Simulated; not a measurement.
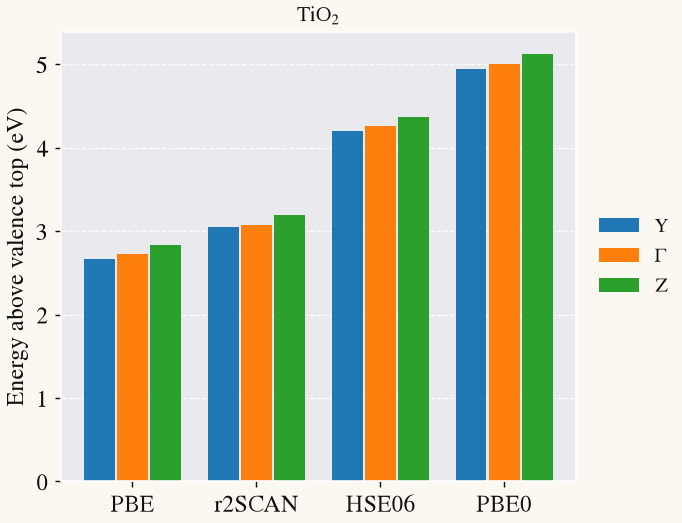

Lowest conduction level at each named k point, counted from the valence-band top at Γ, by several methods on one cell of TiO₂, space group Pbcn (No. 60), 12 atoms in the cell, relaxed with r2SCAN; a = 5.51 Å, b = 4.55 Å, c = 4.89 Å, α = 90.00°, β = 90.00°, γ = 90.00°. All runs are without spin-orbit coupling and carry no moments. In reduced coordinates of the cell that was run, Y is (0, 0, 0.5) and Z is (0.5, 0, 0). The cell is at 5 GPa in PBE.

Question: Does HSE06 shift these levels rigidly from PBE?

Answer: The shifts are +1.53 eV at Y, +1.53 eV at Γ and +1.54 eV at Z, and at points that aren't plotted +1.58 eV (X), +1.57 eV (S), +1.56 eV (T), +1.58 eV (U) and +1.55 eV (R): over the named points that both runs hold, a spread of 0.05 eV on a mean of 1.56 eV, so one shift describes them well.

Question: How do the methods rank at Y?

Answer: From low to high: PBE 2.67, r2SCAN 3.05, HSE06 4.20, PBE0 4.95 eV.

| method | program | Y (eV) | Γ (eV) | Z (eV) |
| --- | --- | --- | --- | --- |
| PBE | unnamed code | 2.67 | 2.73 | 2.83 |
| r2SCAN | unnamed code | 3.05 | 3.08 | 3.19 |
| HSE06 | unnamed code | 4.20 | 4.26 | 4.37 |
| PBE0 | unnamed code | 4.95 | 5.01 | 5.13 |

Settings. PBE: built-in PAW set, 6×6×6 k mesh, 420 eV cutoff, Fermi-Dirac smearing of 0.02 eV. r2SCAN: built-in PAW set, 6×6×6 k mesh, 500 eV cutoff, fixed occupations. HSE06: built-in PAW set, 4×4×4 k mesh, 420 eV cutoff, fixed occupations. PBE0: built-in PAW set, 4×4×4 k mesh, 420 eV cutoff, fixed occupations.

The usual form of TiO2 is rutile or anatase. r2SCAN, HSE06 and PBE0: the PAW data sets were made with another functional. LDA, GGA and most meta-GGA functionals understate gaps. In reduced coordinates of the cell that was run, X is (0, 0.5, 0), S is (0, 0.5, 0.5), T is (0.5, 0, 0.5), U is (0.5, 0.5, 0) and R is (0.5, 0.5, 0.5).

Wall times with 12 atoms in the input: PBE band structure, 5.8 s; r2SCAN single point, 7.8 s; PBE0 single point, 81 s; HSE06 single point, 86 s. They ran on one NVIDIA H100 GPU, with 2 threads of AMD EPYC 7R13 (Zen 3). Each time covers all that its run computed. The hosts were shared, so the times are rough. The program was a development build.
